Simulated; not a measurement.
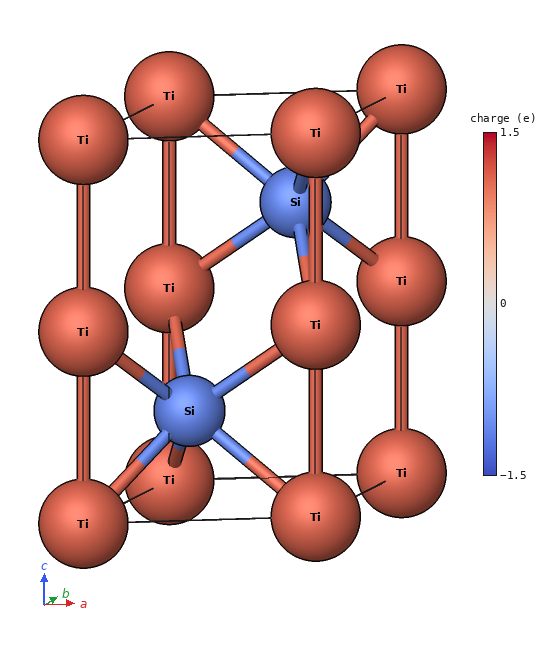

Crystal structure, ball-and-stick style, seen slightly off an axis. The parallelepiped is the simulation cell. The atoms of this TiSi cell are coloured by their Bader charge.

Theory: DFT, PAW plane waves, r2SCAN. Numerical settings: wavefunction cutoff 500 eV, a 12×12×6 grid in reciprocal space, Gaussian smearing of 0.16 eV, no spin polarisation. The pressure of the cell is 62 GPa.

**Summarise the charge transfer.**

Most positive: Ti; most negative: Si. Charges: about Ti +1.1 e; Si -1.1 e.

The model is a generated cell, made by putting these elements into a known structure type (the compound may or may not exist in this form); its atoms and cell weren't optimised. It went into a calculation with the program.

At this level of theory the cell isn't at rest (compressed, at 62 GPa), so its distances can differ from those at equilibrium, the more so the softer the solid.

Cost: the run behind this (4 atoms in its input) needed 1.8 min of wall time on one thread of Intel Xeon Platinum 8375C (Ice Lake). The host was shared, so the time is rough. The program was a development build.
